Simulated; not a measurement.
Cr (P6_3/mmc, No. 194): the geometry given to an electronic-structure calculation, possibly off equilibrium; the starting structure was generated, so it need not be a known form of this composition.

```
Cr
1.0
     2.87541    0.00000    0.00000
    -1.43770    2.49017    0.00000
     0.00000    0.00000    7.94896
Cr
4
Direct
  0.00000 0.00000 0.00000
  0.00000 0.00000 0.50000
  0.33333 0.66667 0.25000
  0.66667 0.33333 0.75000
```

Q: What will a dark-field STEM-like image along [101] show? Simulation: incoherent imaging, intensity Z^1.7 per atom, probe width 0.50 Å, thin sample. The probe carries 15 % of its weight in a tail 2.5 times as wide. The display is stretched by a gamma of 0.8; percentages refer to the linear signal. Shot noise and the speckle of an amorphous layer were added.

A: The columns repeat on a centred rectangular net of 2.70 × 4.98 Å (plane group c2mm). All columns are alike (Cr). The shortest distance between visible columns is 0.83 Å in projection. Along the beam the structure repeats every 8.45 Å (by the cell; the image doesn't show it).

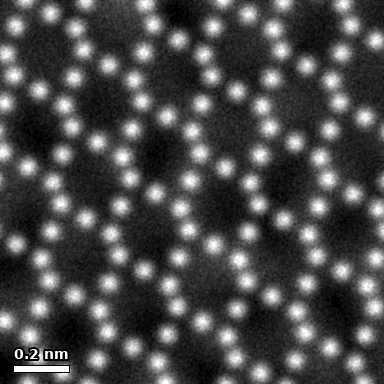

The simulated image.

The run behind this (4 atoms in its input) took 3.6 min (wall time) on one thread of Intel Xeon Platinum 8259CL (Skylake/Cascade Lake). Command: `dft run input.yaml --threads 1 --pin off --max-ram 3584MiB --backend cpu --events-out ev --progress --plain --runs-dir out`. The host was shared, so the time is rough. The program was a development build.
